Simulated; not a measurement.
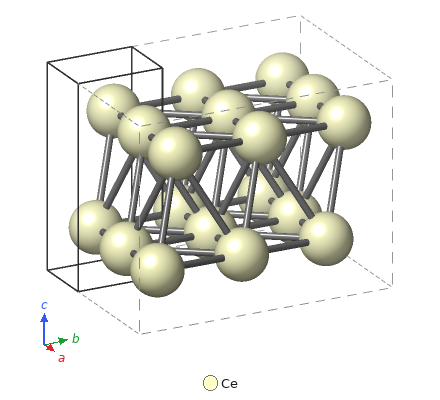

Ce (P6_3/mmc, No. 194): the geometry relaxed at fixed volume with the program, DFT r2SCAN, scalar-relativistic, plane waves, PAW; the starting structure was generated, so it need not be a known form of this composition.

```
Ce
1.0
     3.27503    0.00000    0.00000
    -1.63752    2.83626    0.00000
     0.00000    0.00000    5.81847
Ce
2
Direct
  0.33333 0.66667 0.75000
  0.66667 0.33333 0.25000
```

What will a projected-potential map along [310] show? Computed as the sum of neutral-atom potentials (tabulated electron scattering factors, B = 0.8 Å²) projected along the beam and smoothed by 0.25 Å; brighter is more positive. The display is stretched by a gamma of 0.6; percentages refer to the linear signal.

The columns repeat on a rectangular net of 1.07 × 5.82 Å (plane group p2mg). All columns are alike (Ce). The shortest distance between visible columns is 1.07 Å in projection. Along the beam the structure repeats every 8.66 Å (by the cell; the image doesn't show it).

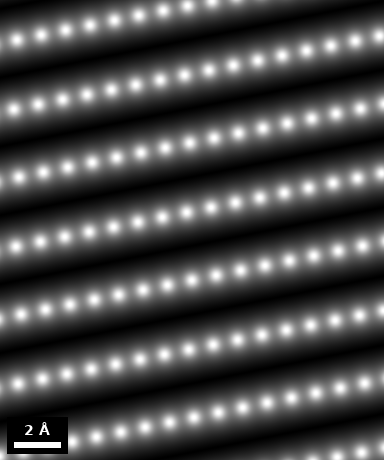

The simulated image.

What mean inner potential do neutral atoms give for this crystal?

About 31 V (the sum of the forward scattering factors over the cell volume; bonding usually lowers the true value).

Timing: the r2SCAN fixed-volume relaxation behind this (2 atoms in its input) took 3 min (wall time) on 2 threads (processor not recorded). The program was a development build.
